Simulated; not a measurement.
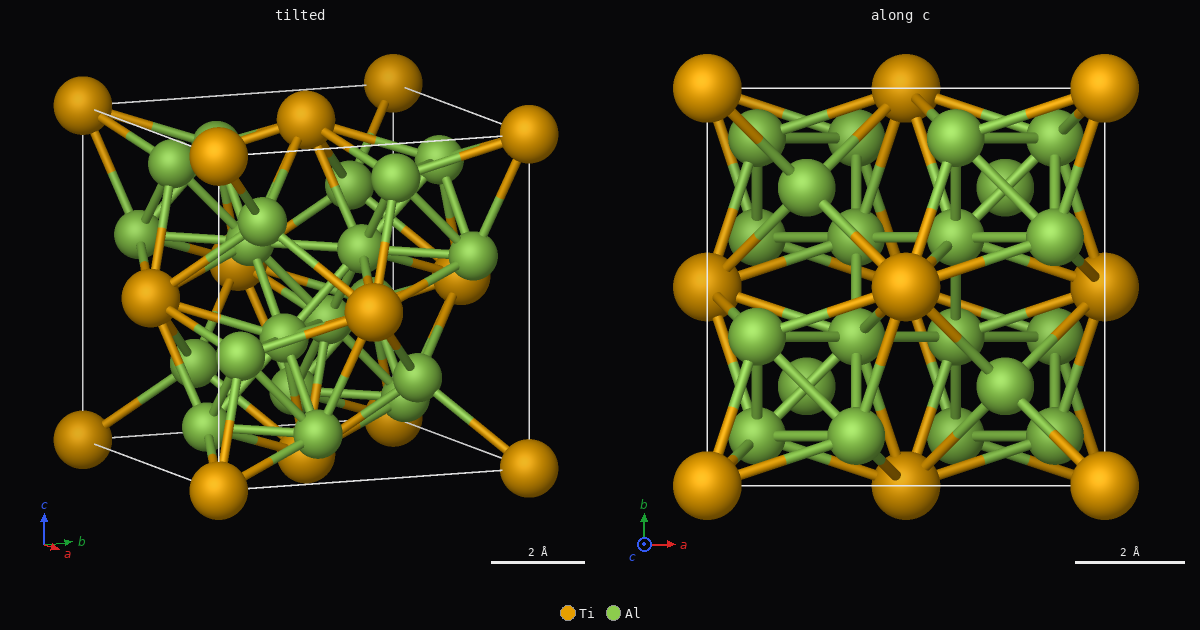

Ball-and-stick representation of a periodic structure, projected slightly off an axis and along the c axis. The lines enclose the conventional unit cell; boundary atoms appear with their images. Cell: a = 7.35 Å, b = 7.35 Å, c = 7.35 Å, α = 90.00°, β = 90.00°, γ = 90.00°.

The structure comes from a structure type filled with these elements by a generator (whether the compound takes this form wasn't checked). Earlier steps of the study may have refined or changed the cell and positions. It went into a calculation with the program.

> Summary of the structure:

The stoichiometry is TiAl$_{5}$. The space group is F-43m (No. 216); the lattice is face-centred cubic. Content of the cell: 4 Ti, 20 Al (Z = 4). Ti is surrounded by 16 Al at about 3.0 to 3.2 Å. Al takes two kinds of site: 4c with four Ti in a tetrahedral arrangement at about 3.2 Å; 16e with six Al and three Ti (about 2.6 Å to Al, 3.0 Å to Ti). The bonds build a three-dimensional framework.

Theory: DFT PBE, scalar-relativistic, plane waves, PAW. Numerical settings: plane-wave cutoff 420 eV, k-points about 0.15 Å⁻¹ apart, Gaussian smearing of 0.1 eV, no spin polarisation.

> How large a gap does the method give, if there is one?

No gap: in this calculation bands cross the Fermi level.

> What does a Bader analysis give?

Ti +1.00 e; Al -0.31 to +0.22 e.

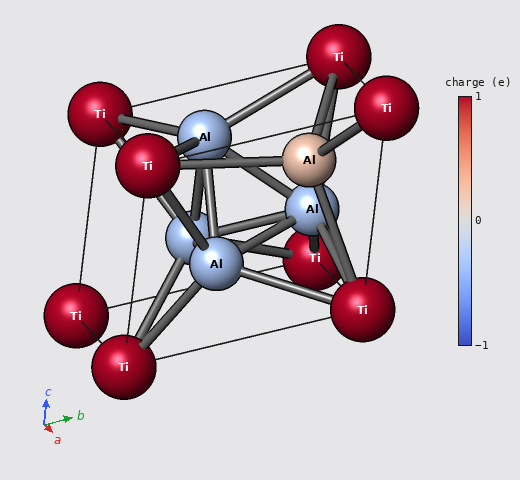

The atoms coloured by those charges. The run's cell of 6 atoms is drawn, so axes and origin can differ from the first picture.

> Do the forces and the stress vanish for this geometry?

Yes. All forces vanish to within 0.01 eV/Å. The pressure is 0.0 GPa, close to zero.

Run time: the PBE single point behind this (6 atoms in its input) took 73 s (wall time) on one thread of Arm Neoverse V1, with a peak memory of 0.43 GiB. Launch command: `dft run input.yaml --threads 1 --pin off --max-ram 2560MiB --backend cpu --events-out ev --progress --plain --runs-dir out`. The host was shared, and the program was a development build.
